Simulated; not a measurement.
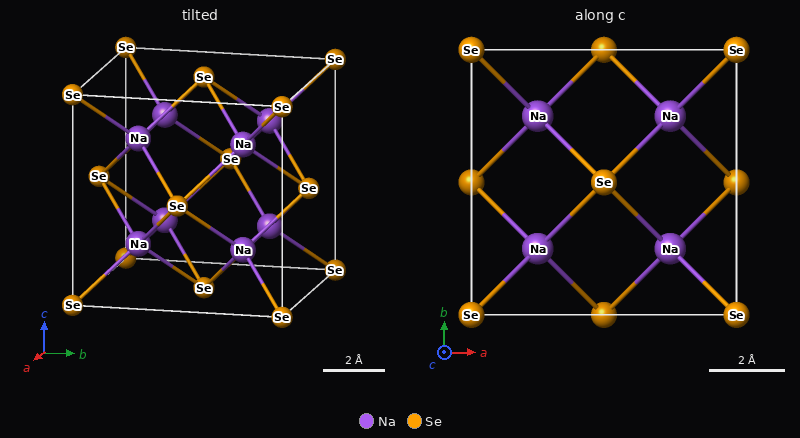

We look at a ball-and-stick model of the crystal slightly off an axis and along the c axis. The lines enclose the conventional unit cell; boundary atoms appear with their images. Cell: a = 7.12 Å, b = 7.12 Å, c = 7.12 Å, α = 90.00°, β = 90.00°, γ = 90.00°.

Note that this is a generated cell, made by putting these elements into a known structure type (the compound may or may not exist in this form), and that it hasn't been relaxed. A calculation with the program used it as input.

**Caption:**

Its composition is Na₂Se. The structure has Fm-3m (No. 225) symmetry and a face-centred cubic lattice. Its structure type: antifluorite. In the cell are 8 Na, 4 Se, which makes 4 formula units. The Na atoms are each bonded to four Se in a tetrahedral arrangement at about 3.1 Å. Around each Se lie eight Na in a cubic arrangement at about 3.1 Å. The bonds build a three-dimensional framework.

Setup: DFT, PAW plane waves, PBE; a kinetic-energy cutoff of 420 eV, k-points about 0.25 Å⁻¹ apart, Gaussian smearing of 0.21 eV, no spin polarisation.

**What is the electronic character?**

A semiconductor at this level, with a gap of 1.72 eV on the k-mesh.

**What net charge does each kind of atom have (Bader)?**

Na +0.81 e; Se -1.63 e.

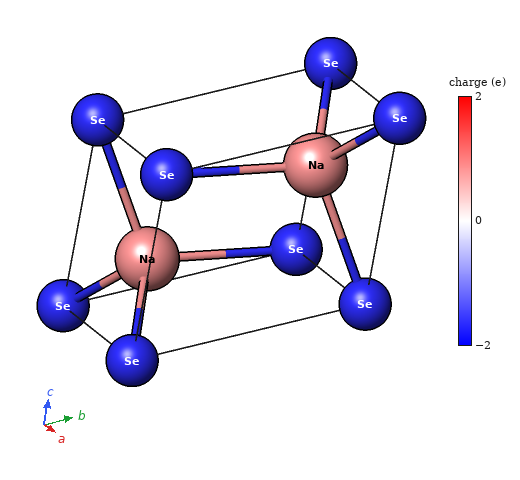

The atoms coloured by those charges. The run's cell of 3 atoms is drawn, so axes and origin can differ from the first picture.

**Has the structure come to rest?**

No. All forces vanish to within 0.01 eV/Å. The pressure is -2.2 GPa, so the cell would contract.

The run behind this (3 atoms in its input) needed 15 s (wall time) on one thread (processor not recorded). The program was a development build.
